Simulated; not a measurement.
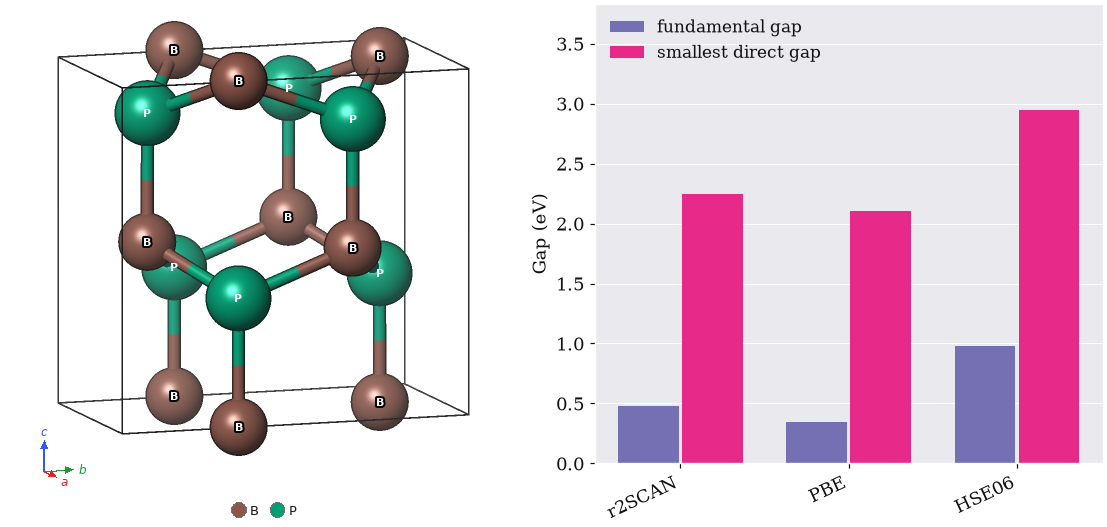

Gaps of BP, space group Cmc2_1 (No. 36), 4 atoms in the cell, wurtzite type, uniaxial (x) strain −5.1%, at several levels of theory on one cell (plane waves and PAW; edges over the mesh and the special points).

How does the gap depend on the level, and does its kind change?

Answer. In rising order: PBE 0.35 eV, r2SCAN 0.48 eV and HSE06 0.98 eV. It is indirect at every level.

Wall times with 4 atoms in the input: PBE single point, 3.8 s; r2SCAN single point, 8.2 s; HSE06 single point, 28 s. They ran on 4 threads (processor not recorded). Each time covers all that its run computed. The program was a development build.
